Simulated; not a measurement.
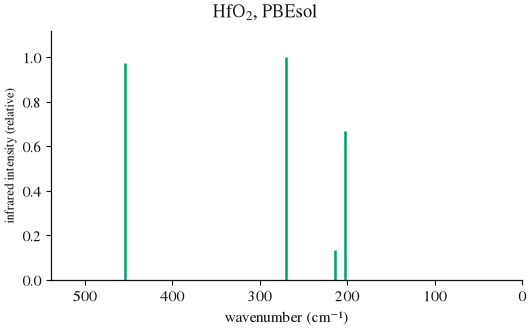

Figure. Infrared spectrum of the zone-centre phonons for HfO₂, space group P4_2/mnm (No. 136) (cell built by us, not taken from a database). The spectrum is scaled to its strongest line. These are zero-field (TO) frequencies; inactive modes don't show.

The strongest infrared line is at 269.9 cm⁻¹, followed by 454.1 (97 % of it), 202.6 (67 % of it) and 214.2 (13 % of it).

Computed with an electronic-structure code: perturbation theory at the zone centre of a relaxed insulator, optical modes (intensities summed over a level), dielectric tensors and Born charges, a negative frequency is imaginary, spin-unpolarised plane waves. Level: PBEsol.

```json
{"setting": "periodic directions", "value": "3"}
{"setting": "potentials", "value": "PAW"}
{"setting": "wave cutoff", "value": "420 eV"}
{"setting": "k mesh", "value": "4×4×6"}
```

Starting cell:
```
Hf O
1.0
     4.83028    0.00000    0.00000
     0.00000    4.83028    0.00000
     0.00000    0.00000    3.20969
Hf O
2 4
Direct
  0.00000 0.00000 0.00000
  0.50000 0.50000 0.50000
  0.30503 0.30503 0.00000
  0.19497 0.80503 0.50000
  0.80503 0.19497 0.50000
  0.69497 0.69497 0.00000
```

Caveats: response not fully shown to be converged on the k mesh.

The PBEsol phonon run behind this took 69 s on 2 threads of AMD EPYC 7R13 (Zen 3), with a peak memory of 1.2 GiB. Command: `dft run input.yaml --threads 2 --pin off --max-ram 20275MiB --backend cpu --events-out ev --progress --plain --runs-dir out`. The host was shared with other jobs. The program was a development build.
